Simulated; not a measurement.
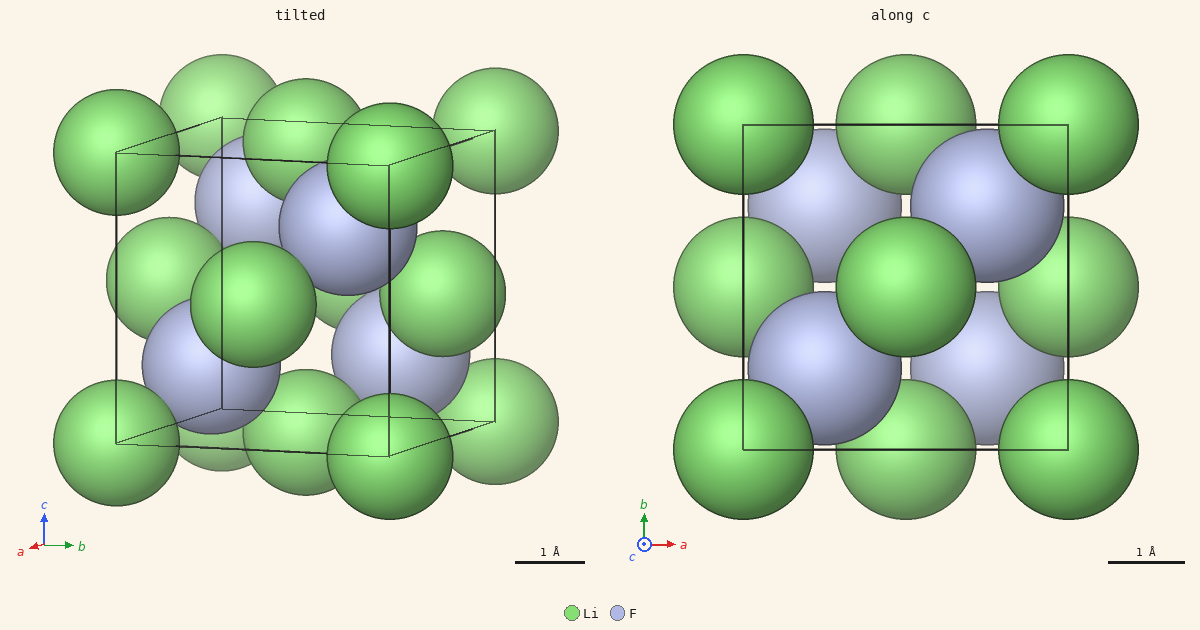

This space-filling model is shown slightly off an axis and along the c axis. The frame is the conventional unit cell; atoms at its boundary are shown with their periodic copies.

LiF, zinc blende (sphalerite type), space group F-43m (No. 216), a = 4.289 Å, b = 4.289 Å, c = 4.289 Å, α = 90.00°, β = 90.00°, γ = 90.00°. The initial geometry was a structure type filled with these elements by a generator (whether the compound takes this form wasn't checked). Earlier steps of the study may have refined or changed the cell and positions. A calculation with the program used it as input.

This one geometry was computed with an electronic-structure code (DFT, plane waves, PAW) at six levels of theory: LDA, PBE0, HSE06, PBE, r2SCAN and LC-wPBE. It was relaxed beforehand with r2SCAN.

**Which level gives the highest pressure at this volume, and what does that say about its equilibrium volume?**

Highest: PBE (3.0 GPa), which points to the largest equilibrium volume. Lowest, with the smallest volume: LDA (-3.4 GPa). Levels within 0.5 GPa of each other can't be told apart.

**How does the band gap change with the level of theory?**

LDA: a gap of 7.62 eV, direct; PBE: a gap of 7.93 eV, direct; r2SCAN: a gap of 8.66 eV, direct; HSE06: a gap of 10.11 eV, direct; PBE0: a gap of 10.88 eV, direct; LC-wPBE: a gap of 15.81 eV, direct.

**Collect the results in a table.**

| level | cutoff (eV) | k-mesh of the run's cell | gap (eV) | pressure (GPa) |
| --- | --- | --- | --- | --- |
| LDA | 420 | 10×10×10 | 7.62 | -3.4 |
| PBE0 | 420 | 8×8×8 | 10.88 | 0.8 |
| HSE06 | 420 | 8×8×8 | 10.11 | 0.8 |
| PBE | 420 | 10×10×10 | 7.93 | 3.0 |
| r2SCAN | 500 | 10×10×10 | 8.66 | 0.0 |
| LC-wPBE | 420 | 8×8×8 | 15.81 | 2.0 |

Gaps are taken on the k-mesh, the band path or extra points of each run.

Wall-clock times with 2 atoms in the input: LDA single point, 1.6 s; PBE band structure, 1.7 s; r2SCAN single point, 1.7 s; LC-wPBE single point, 17 s; PBE0 single point, 23 s; HSE06 single point, 23 s. They ran on 2 threads (processor not recorded). Launch command: `dft run input.yaml --threads 2 --pin off --max-ram 2211MiB --backend cpu --events-out ev --progress --plain --runs-dir out`. The times give a sense of scale, and aren't a controlled comparison. The program was a development build.
